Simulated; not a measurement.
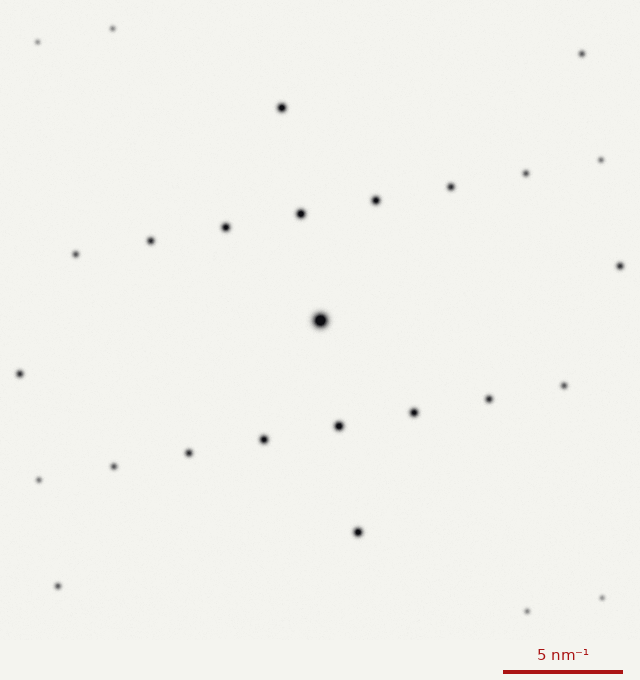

Kinematic zone-axis pattern, calculated for 300 keV electrons with B = 0.5 Å².

> What net do the spots form, and what spacings does it show?

The spots form a rectangular net whose two shortest vectors correspond to d = 3.11 Å and 2.20 Å, 90.0° apart.

> What is the point symmetry of the pattern, intensities included?

2mm. A zero-layer kinematic pattern is always centrosymmetric (Friedel's law).

> What was simulated?

This cannot be fixed from one zone alone; the pattern is [110] of Co, space group Pm-3n (No. 223), a = 4.397 Å. The net vectors are 1 -1 0 (itself too weak to see) and 0 0 2. Structure: the geometry relaxed with the program, DFT, PBE, plane waves (420 eV) with PAW, scalar-relativistic; the starting structure was generated, so it need not be a known form of this composition.

Time and hardware: the PBE relaxation behind this (8 atoms in its input) took 34 s on 2 threads (processor not recorded). The program was a development build.
